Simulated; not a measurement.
Geometry relaxation of MoSi2 (part 2 of 3)

The same run, continued: MoSi2 (P6₃/mmc, 6 atoms in the cell); DFT, PBEsol, plane waves, PAW, no spin polarisation; cutoff 420 eV, 6×6×4 k-mesh, Fermi–Dirac smearing of 0.03 eV. The structure was built on a prototype by a generator.

Geometry of the input (Å; fractional positions):
```
4.0781  0.0000  0.0000
-2.0390  3.5317  0.0000
0.0000  0.0000  5.5459
Si 0.6667  0.3333  0.2500
Si 0.3333  0.6667  0.7500
Si 0.0000  0.0000  0.0000
Si 0.0000  0.0000  0.5000
Mo 0.6667  0.3333  0.7500
Mo 0.3333  0.6667  0.2500
```

Output, continued
```
SCF iter   1: F=—  HF=-12279.769687 eV  |F-HF|=—  |Δ(HF+E_count)|=         —  Δρ=3.16e-5  dr2=1.76e-8  ethr=3.97e-7  ⟨swp⟩=3.0  Hψ=4187  notcnv=0
eigensolver tolerance schedule: the retry pair's looser diagonalisation over-reported the residual by 9938.27 of it (diagonalisation noise at an unbounded share of the residual, at the tolerance the schedule requests for it); recorded, not acted on — ethr = c·dr2/N_el stays at c = 1.0e-1
SCF iter   2: F=—  HF=-12279.769652 eV  |F-HF|=—  |Δ(HF+E_count)|=   3.51e-5  Δρ=1.60e-5  dr2=4.47e-9  ethr=4.00e-11  ⟨swp⟩=2.4  Hψ=1044  notcnv=0
iter 3 did not close the SCF: its close was put off for the readings that it lacked (scf_convergence_deferred on its scf_iter line)
SCF iter   3: F=-12279.769652 eV  HF=-12279.769652 eV  |F-HF|=0.00e0  |Δ(HF+E_count)|=  1.93e-10  Δρ=5.08e-7  dr2=3.06e-11  ethr=1.02e-11  ⟨swp⟩=1.0  Hψ=588  notcnv=0
iter 4 did not close the SCF: its close was put off for the readings that it lacked (scf_convergence_deferred on its scf_iter line)
SCF iter   4: F=-12279.769652 eV  HF=-12279.769652 eV  |F-HF|=3.64e-12  |Δ(HF+E_count)|=  3.64e-12  Δρ=1.39e-7  dr2=4.34e-12  ethr=1.00e-12  ⟨swp⟩=1.0  Hψ=588  notcnv=0
iter 5 did not close the SCF: its close was put off for the readings that it lacked (scf_convergence_deferred on its scf_iter line)
SCF iter   5: F=-12279.769652 eV  HF=-12279.769652 eV  |F-HF|=0.00e0  |Δ(HF+E_count)|=    0.00e0  Δρ=6.14e-8  dr2=9.61e-13  ethr=1.00e-12  ⟨swp⟩=1.0  Hψ=588  notcnv=0
iter 6 did not close the SCF: its close was put off for the readings that it lacked (scf_convergence_deferred on its scf_iter line)
SCF iter   6: F=-12279.769652 eV  HF=-12279.769652 eV  |F-HF|=0.00e0  |Δ(HF+E_count)|=  3.64e-12  Δρ=8.18e-9  dr2=2.43e-14  ethr=1.00e-12  ⟨swp⟩=1.0  Hψ=588  notcnv=0
SCF iter   7: F=-12279.769652 eV  HF=-12279.769652 eV  |F-HF|=3.64e-12  |Δ(HF+E_count)|=  3.64e-12  Δρ=2.21e-9  dr2=1.45e-15  ethr=1.00e-12  ⟨swp⟩=2.2  Hψ=1697  notcnv=0
SCF 9 converged in 7 iterations: F = -12279.769652 eV  dr2 = 1.45e-15
relax step   9: F+E_penalty+E_count = -12279.76965182 eV  Δ(F+E_penalty+E_count) = -2.220e-5 eV  max|allowed force component| = 1.496e-16 eV/Å  Δτ_max = 0.0000 Å  P = +0.001 GPa  Ω = 83.721 Å³  stress off target by 1.86e-3 GPa  SCF on the basis re-selected at this cell (its energy is not comparable with the rows above)  (7 SCF iters)
```

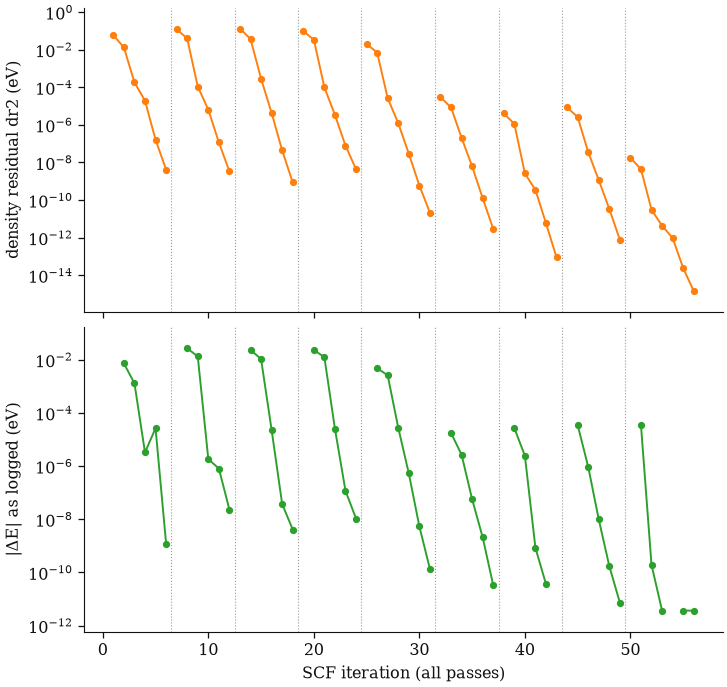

**Figure 1.** Convergence of the self-consistent field: density residual dr2 and size of the energy change against the SCF iteration. The dotted lines part the SCF passes of the relaxation: geometry steps, rejected trials and re-solves on a re-selected basis. The 9 passes take 6 to 7 iterations each, 56 in all.

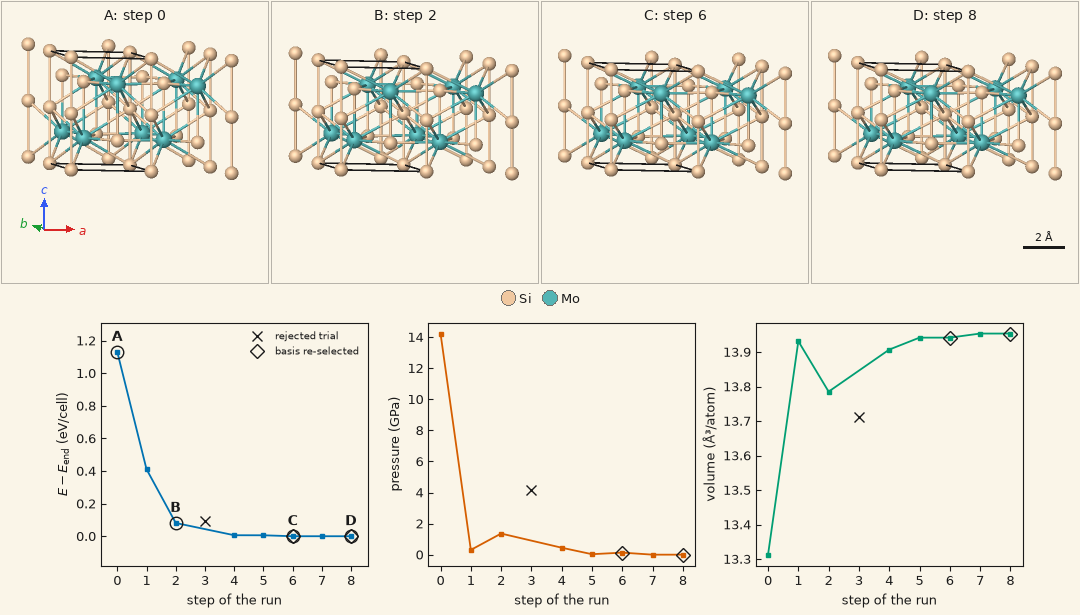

**Figure 2.** Frames of the relaxation (ball-and-stick view of the cell of the calculation, repeated 2 × 2 × 1, seen at an oblique angle) above the curves, on which the letters mark them (the first geometry is step 0 here and step 1 in the log).

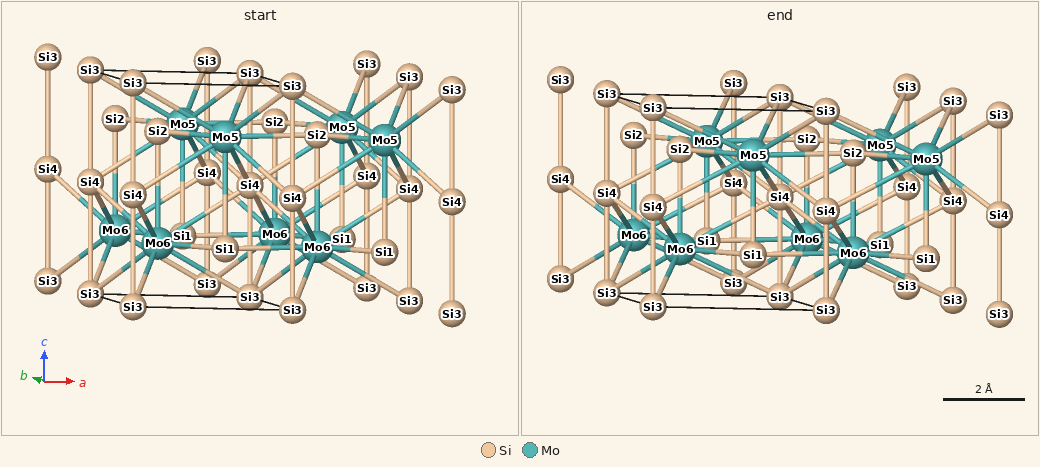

**Figure 3.** Before (left) and after (right) the relaxation, at one scale (ball-and-stick view of the cell of the calculation, repeated 2 × 2 × 1, seen at an oblique angle). The atoms keep their places relative to the cell (all moves are under 0.005 Å). Cell: a = b 4.078 → 4.428 Å (+8.6 %), c 5.546 → 4.932 Å (−11.1 %). Volume +4.8 %. Among the contacts that change: Si1–Mo5 2.773 → 2.466 Å, Si3–Si4 2.773 → 2.466 Å, Si1–Mo6 2.354 → 2.556 Å, Si3–Mo5 2.732 → 2.838 Å. The space group stays P6_3/mmc (No. 194). The energy falls by 1.130 eV per cell of the calculation in 6 geometry steps. All forces vanish by symmetry, so only the cell relaxes. The pressure goes from 14.23 to 0.00 GPa. The line search rejected the trial step at point 3 (counted from 0) and went back. The energy change given includes the shifts at the re-selections in mid-walk, which come without any move. A last SCF at the same geometry on a re-selected plane-wave basis shifts the energy by next to nothing (0.0 meV per cell of the calculation). (Atoms are counted from 1 in the order of the input.)

```
basis re-selected at this cell: Δ(F+E_penalty+E_count) = -2.220e-5 eV, ΔP = -0.000 GPa vs the last step (what re-selecting the basis moved, of the pressure what is left beyond the Pulay correction that the steps carried, after the strain that the cell walked since its last selection, with what the two solves' SCF thresholds leave and, on support functions, any second-order correction that the steps lacked; it is no measure of the basis error at this ecutwfc). This SCF's stress stands 1.86e-3 GPa from its target on what of the cell is left free (relax.cell.stress_tol is 5.00e-2 GPa) and its largest allowed force component is 1.50e-16 eV/Å (relax.f_tol is 1.00e-2 eV/Å): within both
SCF converged after 7 iterations
Free energy (F): -12279.769652 eV
Harris-Foulkes:  -12279.769652 eV  (|F-HF|=3.64e-12)
Internal energy: -12279.754196 eV  (E = F + TS)
E sigma→0 (E₀):  -12279.761924 eV
Entropy (-TS):   -0.015456 eV (-2.576 meV/atom)
Fermi energy:    15.552101 eV
--- Per-component energies (eV) ---
  E_band       = -119.740036
  E_kinetic    = 1060.212541
  E_local      = -2328.360344  (includes V_loc(G=0)·N_el)
  E_nonlocal   = 394.025159
  E_hartree    = 854.549320
  E_xc         = -590.842519
  E_vxc        = -653.836289  (∫ρ·V_xc dr)
  E_paw        = -8283.632761  (= ΣΔE_a)
  E_vpaw       = -300.879849  (= ΣTr[D̂ρ^β])
  E_aug_tail   = 0.000106  (compensation charges beyond the density's cutoff)
  E_ewald      = -3386.250539
  E_core_change = 0.544841  (= ΣΔE_core)
  E_smearing   = -0.015456  (= −TS)
  E_closure    = 0.000000  (closes the sum)
  Σ components = -12279.769652   (vs F -12279.769652, Δ=0.00e0)
--- Forces (eV/Å), atoms counted from 1 ---
  atom   1  Si    -0.00000000    -0.00000000     0.00000000
  atom   2  Si     0.00000000     0.00000000    -0.00000000
  atom   3  Si     0.00000000    -0.00000000    -0.00000000
  atom   4  Si     0.00000000    -0.00000000     0.00000000
  atom   5  Mo     0.00000000    -0.00000000     0.00000000
  atom   6  Mo    -0.00000000     0.00000000    -0.00000000
  max |Σ_I F_I| component: 1.85e-17 eV/Å
--- Stress (GPa, compression-positive) ---
        0.001864       0.000000       0.000000
        0.000000       0.001864       0.000000
        0.000000       0.000000       0.000364
  P = ⅓ Tr σ = 0.0014 GPa (0.014 kbar)
--- Band table (eV; the first three rows and the last of 21) ---
  k-point 0: bands = ["-45.4465", "-45.4326", "-19.8754", "-19.7572", "-19.5866", "-19.5866", "-19.5352", "-19.5352", "2.0838", "6.0834", "8.6496", "9.5927", "9.5927", "9.9730", "11.1514", "11.1514", "12.2231", "12.6222", "12.6222", "13.6675", "13.6675", "15.2905", "16.7994", "16.7994", "17.1232", "17.4841", "17.5553", "17.5553"]
  k-point 1: bands = ["-45.4444", "-45.4345", "-19.8607", "-19.7772", "-19.5791", "-19.5791", "-19.5427", "-19.5427", "2.4933", "5.1743", "9.1736", "9.6334", "9.6334", "10.4313", "10.5865", "10.5865", "12.8245", "13.0835", "13.0835", "13.1697", "14.6182", "14.6182", "15.7950", "15.7950", "16.0639", "17.2495", "17.2495", "18.8173"]
  k-point 2: bands = ["-45.4394", "-45.4394", "-19.8217", "-19.8217", "-19.5609", "-19.5609", "-19.5609", "-19.5609", "3.6342", "3.6342", "9.9204", "9.9204", "9.9204", "9.9204", "10.7575", "10.7575", "11.7132", "11.7132", "14.2608", "14.2608", "14.2608", "14.2608", "16.1850", "16.1850", "16.1850", "16.1850", "18.1040", "18.1040"]
  k-point 20: bands = ["-45.4389", "-45.4389", "-19.8319", "-19.8319", "-19.5706", "-19.5706", "-19.5588", "-19.5588", "5.6620", "5.6620", "6.6963", "6.6963", "8.3665", "8.3665", "11.8182", "11.8182", "12.6399", "12.6399", "13.6923", "13.6923", "15.2023", "15.2023", "15.9053", "15.9053", "18.3453", "18.3453", "18.8051", "18.8051"]
--- Relaxed structure (7 steps of the walk, 6 accepted, 2 SCFs on fresh bases) ---
  F+E_penalty+E_count = -12279.76965182 eV   max|allowed force component| = 1.496e-16 eV/Å   (the final SCF, on the basis selected at the relaxed cell)
  cell:  # Å, volume = 83.7210 Å³
    - [4.427503971129861, -3.1340882380415042e-9, 0.0]
    - [-2.213751982850731, 3.8343309159219876, 0.0]
    - [0.0, 0.0, 4.931579474075966]
  atoms:
    - { symbol: Si, position: [0.6666666666666667, 0.33333333333333337, 0.25000000000000006] }
    - { symbol: Si, position: [0.3333333333333333, 0.6666666666666667, 0.7500000000000001] }
    - { symbol: Si, position: [-1.2237890327331506e-34, -4.756416357950886e-34, 2.411601019231978e-36] }
    - { symbol: Si, position: [-7.507569951308984e-34, -2.2115821338906006e-34, 0.5000000000000001] }
    - { symbol: Mo, position: [0.6666666666666667, 0.33333333333333337, 0.7500000000000001] }
    - { symbol: Mo, position: [0.3333333333333333, 0.6666666666666667, 0.25000000000000006] }
```

File rho_z.tsv
```
# z_ang	rho[e/angstrom^3]
# format = dft-planar-average/11
# lattice	4.427503971	-0.000000003	0.000000000
# lattice	-2.213751983	3.834330916	0.000000000
# lattice	0.000000000	0.000000000	4.931579474
# sites	6
# site	14	2.213751986	1.278110303	1.232894869
# site	14	0.000000002	2.556220610	3.698684606
# site	14	0.000000000	-0.000000000	0.000000000
# site	14	-0.000000000	-0.000000000	2.465789737
# site	42	2.213751986	1.278110303	3.698684606
# site	42	0.000000002	2.556220610	1.232894869
0.000000	2.789263e-1
0.136988	2.856840e-1
0.273977	3.076254e-1
0.410965	3.525180e-1
0.547953	4.292888e-1
0.684942	5.361651e-1
0.821930	6.562394e-1
0.958918	7.625947e-1
1.095907	8.323803e-1
1.232895	8.560704e-1
1.369883	8.323803e-1
1.506872	7.625947e-1
1.643860	6.562394e-1
1.780848	5.361651e-1
1.917836	4.292888e-1
2.054825	3.525180e-1
2.191813	3.076254e-1
2.328801	2.856840e-1
2.465790	2.789263e-1
2.602778	2.856840e-1
2.739766	3.076254e-1
2.876755	3.525180e-1
3.013743	4.292888e-1
3.150731	5.361651e-1
3.287720	6.562394e-1
3.424708	7.625947e-1
3.561696	8.323803e-1
3.698685	8.560704e-1
3.835673	8.323803e-1
3.972661	7.625947e-1
4.109650	6.562394e-1
4.246638	5.361651e-1
4.383626	4.292888e-1
4.520615	3.525180e-1
4.657603	3.076254e-1
4.794591	2.856840e-1
```

Trajectory as extended XYZ (Å, eV, eV/Å), 9 frames, from step=1 to step=9
```
6
Lattice="4.0781 0.0000 0.0000 -2.0390 3.5317 0.0000 0.0000 0.0000 5.5459" Properties=species:S:1:pos:R:3:forces:R:3 step=1 energy=-12278.63938 pressure_GPa=14.23
Si    2.0390    1.1772    1.3865    0.0000   0.0000   0.0000
Si    0.0000    2.3545    4.1594    0.0000   0.0000   0.0000
Si    0.0000    0.0000    0.0000    0.0000   0.0000   0.0000
Si    0.0000    0.0000    2.7730    0.0000   0.0000   0.0000
Mo    2.0390    1.1772    4.1594    0.0000   0.0000   0.0000
Mo    0.0000    2.3545    1.3865    0.0000   0.0000   0.0000
6
Lattice="4.2548 0.0000 0.0000 -2.1274 3.6848 0.0000 0.0000 0.0000 5.3315" Properties=species:S:1:pos:R:3:forces:R:3 step=2 energy=-12279.35854 pressure_GPa=0.31
Si    2.1274    1.2283    1.3329    0.0000   0.0000   0.0000
Si    0.0000    2.4565    3.9986    0.0000   0.0000   0.0000
Si    0.0000    0.0000    0.0000    0.0000   0.0000   0.0000
Si    0.0000    0.0000    2.6657    0.0000   0.0000   0.0000
Mo    2.1274    1.2283    3.9986    0.0000   0.0000   0.0000
Mo    0.0000    2.4565    1.3329    0.0000   0.0000   0.0000
6
Lattice="4.3419 0.0000 0.0000 -2.1710 3.7602 0.0000 0.0000 0.0000 5.0661" Properties=species:S:1:pos:R:3:forces:R:3 step=3 energy=-12279.68836 pressure_GPa=1.36
Si    2.1710    1.2534    1.2665    0.0000   0.0000   0.0000
Si    0.0000    2.5068    3.7996    0.0000   0.0000   0.0000
Si    0.0000    0.0000    0.0000    0.0000   0.0000   0.0000
Si    0.0000    0.0000    2.5330    0.0000   0.0000   0.0000
Mo    2.1710    1.2534    3.7996    0.0000   0.0000   0.0000
Mo    0.0000    2.5068    1.2665    0.0000   0.0000   0.0000
6
Lattice="4.4504 0.0000 0.0000 -2.2252 3.8542 0.0000 0.0000 0.0000 4.7967" Properties=species:S:1:pos:R:3:forces:R:3 step=4 energy=-12279.67804 pressure_GPa=4.18 accepted=F
Si    2.2252    1.2847    1.1992    0.0000   0.0000   0.0000
Si    0.0000    2.5695    3.5975    0.0000   0.0000   0.0000
Si    0.0000    0.0000    0.0000    0.0000   0.0000   0.0000
Si    0.0000    0.0000    2.3983    0.0000   0.0000   0.0000
Mo    2.2252    1.2847    3.5975    0.0000   0.0000   0.0000
Mo    0.0000    2.5695    1.1992    0.0000   0.0000   0.0000
6
Lattice="4.4202 0.0000 0.0000 -2.2101 3.8280 0.0000 0.0000 0.0000 4.9314" Properties=species:S:1:pos:R:3:forces:R:3 step=5 energy=-12279.76349 pressure_GPa=0.45
Si    2.2101    1.2760    1.2328    0.0000   0.0000   0.0000
Si    0.0000    2.5520    3.6985    0.0000   0.0000   0.0000
Si    0.0000    0.0000    0.0000    0.0000   0.0000   0.0000
Si    0.0000    0.0000    2.4657    0.0000   0.0000   0.0000
Mo    2.2101    1.2760    3.6985    0.0000   0.0000   0.0000
Mo    0.0000    2.5520    1.2328    0.0000   0.0000   0.0000
6
Lattice="4.4253 0.0000 0.0000 -2.2126 3.8324 0.0000 0.0000 0.0000 4.9323" Properties=species:S:1:pos:R:3:forces:R:3 step=6 energy=-12279.76378 pressure_GPa=0.03
Si    2.2126    1.2775    1.2331    0.0000   0.0000   0.0000
Si    0.0000    2.5549    3.6993    0.0000   0.0000   0.0000
Si    0.0000    0.0000    0.0000    0.0000   0.0000   0.0000
Si    0.0000    0.0000    2.4662    0.0000   0.0000   0.0000
Mo    2.2126    1.2775    3.6993    0.0000   0.0000   0.0000
Mo    0.0000    2.5549    1.2331    0.0000   0.0000   0.0000
6
Lattice="4.4253 0.0000 0.0000 -2.2126 3.8324 0.0000 0.0000 0.0000 4.9323" Properties=species:S:1:pos:R:3:forces:R:3 step=7 energy=-12279.76960 pressure_GPa=0.13
Si    2.2126    1.2775    1.2331    0.0000   0.0000   0.0000
Si    0.0000    2.5549    3.6993    0.0000   0.0000   0.0000
Si    0.0000    0.0000    0.0000    0.0000   0.0000   0.0000
Si    0.0000    0.0000    2.4662    0.0000   0.0000   0.0000
Mo    2.2126    1.2775    3.6993    0.0000   0.0000   0.0000
Mo    0.0000    2.5549    1.2331    0.0000   0.0000   0.0000
6
Lattice="4.4275 0.0000 0.0000 -2.2138 3.8343 0.0000 0.0000 0.0000 4.9316" Properties=species:S:1:pos:R:3:forces:R:3 step=8 energy=-12279.76963 pressure_GPa=0.00
Si    2.2138    1.2781    1.2329    0.0000   0.0000   0.0000
Si    0.0000    2.5562    3.6987    0.0000   0.0000   0.0000
Si    0.0000    0.0000    0.0000    0.0000   0.0000   0.0000
Si    0.0000    0.0000    2.4658    0.0000   0.0000   0.0000
Mo    2.2138    1.2781    3.6987    0.0000   0.0000   0.0000
Mo    0.0000    2.5562    1.2329    0.0000   0.0000   0.0000
6
Lattice="4.4275 0.0000 0.0000 -2.2138 3.8343 0.0000 0.0000 0.0000 4.9316" Properties=species:S:1:pos:R:3:forces:R:3 step=9 energy=-12279.76965 pressure_GPa=0.00
Si    2.2138    1.2781    1.2329    0.0000   0.0000   0.0000
Si    0.0000    2.5562    3.6987    0.0000   0.0000   0.0000
Si    0.0000    0.0000    0.0000    0.0000   0.0000   0.0000
Si    0.0000    0.0000    2.4658    0.0000   0.0000   0.0000
Mo    2.2138    1.2781    3.6987    0.0000   0.0000   0.0000
Mo    0.0000    2.5562    1.2329    0.0000   0.0000   0.0000
```

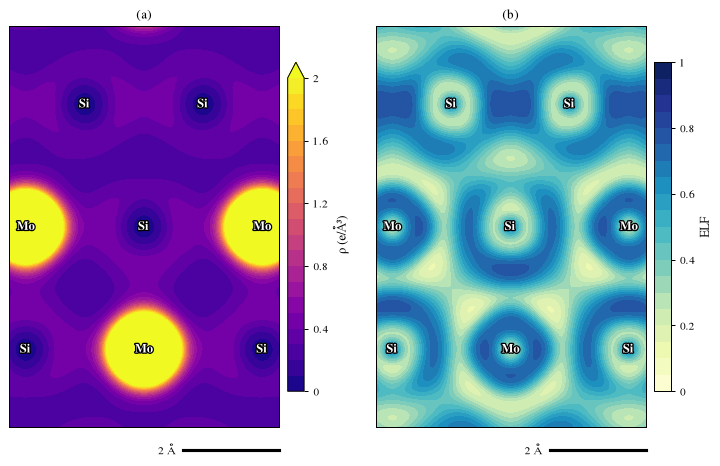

**Figure 4.** (a) valence electron density; (b) electron localisation function on the (110) plane of the conventional cell. The section cuts through Si and Mo sites. Si–Mo (2.47 Å): the density is about 0.49 e/Å³ at the midpoint; the ELF is about 0.45 at the midpoint. Si–Si (2.47 Å): ρ at the midpoint is about 0.43 e/Å³, a local maximum along the line; the ELF peaks at about 0.80 between the atoms (a covalent bond). Si–Mo (2.56 Å): the density is about 0.45 e/Å³ at the midpoint; the ELF is about 0.50 at the midpoint. Si–Mo (2.84 Å): ρ is about 0.28 e/Å³ halfway; the ELF is about 0.35 at the midpoint. Away from the nuclei the density in this plane falls to 0.2 e/Å³ at its lowest. The strong features right at Mo lie inside the PAW spheres (semicore, d or f shells) and say nothing about bonding. The plotted fields are those of the smooth pseudo-waves, so they aren't physical inside the PAW spheres.

Cost: the PBEsol relaxation behind this (6 atoms in its input) took 12 s (wall time) on 2 threads of Arm Neoverse V2, with a peak memory of 0.38 GiB. Launch command: `dft run input.yaml --threads 2 --pin off --max-ram 2211MiB --backend cpu --events-out ev --progress --plain --runs-dir out`. The host was shared with other jobs. The program was a development build.
